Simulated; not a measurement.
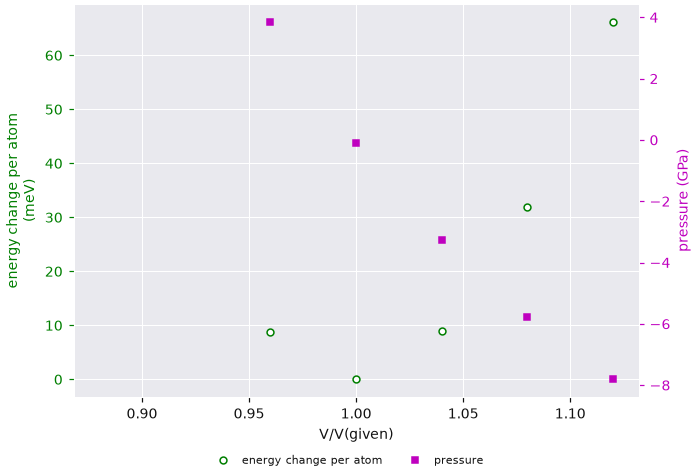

The figure shows the energy change per atom and pressure against V/V(given) for As, space group Pm-3m (No. 221).

Cell as given: a = 2.708 Å, b = 2.708 Å, c = 2.708 Å, α = 90.00°, β = 90.00°, γ = 90.00°; 1 atom.

How it was computed, with an electronic-structure code: plane-wave DFT, scalar-relativistic PAW made under PBE with cores redone for the functional, no dispersion; the given relaxed cell is scaled uniformly, energy at zero smearing counts from the unscaled cell, pressure at the given Fermi-Dirac smearing is positive in compression. Level: r2SCAN, no spin polarisation.

| setting | value |
| --- | --- |
| wave cutoff | 500 eV |
| smearing width | 0.1 eV |
| k mesh | 13×13×13 |

V(given) is 19.86 Å³/atom.

The points at V/V(given) 0.88 and 0.92 are left out of the plot. What values does the calculation give there?

| V/V(given) | energy change per atom (meV) | pressure (GPa) |
| --- | --- | --- |
| 0.88 | 97.71 | 14.83 |
| 0.92 | 39.45 | 8.78 |

Run times: 7 timed runs behind this (r2SCAN equation of state) needed 3.2 to 6.1 s of wall time each (median 5.1 s), on one thread of Intel Xeon Platinum 8259CL (Skylake/Cascade Lake). The hosts were shared with other jobs. The program was a development build.
